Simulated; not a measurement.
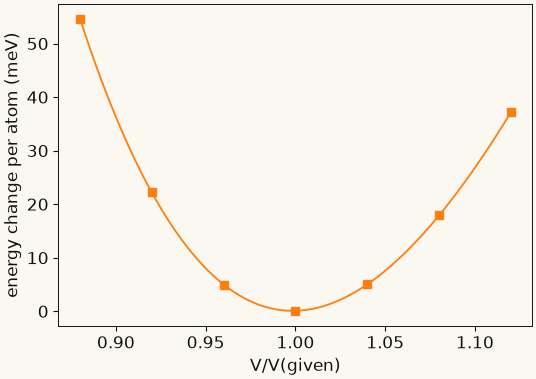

The plot gives the computed energy change per atom against V/V(given) for C, space group Im-3m (No. 229).

Starting cell:
```cif
data_structure
_symmetry_space_group_name_H-M 'P 1'
_symmetry_Int_Tables_number 1
_cell_length_a 2.1341
_cell_length_b 2.1341
_cell_length_c 2.1341
_cell_angle_alpha 109.471
_cell_angle_beta 109.471
_cell_angle_gamma 109.471
_cell_volume 7.48
loop_
_atom_site_label
_atom_site_type_symbol
_atom_site_fract_x
_atom_site_fract_y
_atom_site_fract_z
_atom_site_occupancy
C1 C 0.00000 0.00000 0.00000 1
```

Calculation: plane-wave DFT, scalar-relativistic PAW made under PBE with cores redone for the functional, no dispersion; the given relaxed cell is scaled uniformly, energy at zero smearing counts from the unscaled cell, pressure at the given Fermi-Dirac smearing is positive in compression. Level: BLYP, no spin polarisation.

- wave cutoff: 420 eV
- smearing width: 0.1 eV
- k mesh: 20×20×20

V(given) is 7.48 Å³/atom.

From this curve and the settings, what does the calculation give for the pressure at the same points?

The pressure falls from 21.88 GPa at V/V(given) 0.88 to −11.51 GPa at 1.12, and changes sign near 1.00.

```
V/V(given)  pressure (GPa)
      0.88           21.88
      0.92           13.02
      0.96            5.79
      1.00           -0.10
      1.04           -4.72
      1.08           -8.42
      1.12          -11.51
```

Cost: 7 timed runs behind this (BLYP equation of state) took 0.75 to 0.97 s of wall time each (median 0.77 s), on 2 threads of Arm Neoverse V1. The hosts were shared with other jobs. The program was a development build.
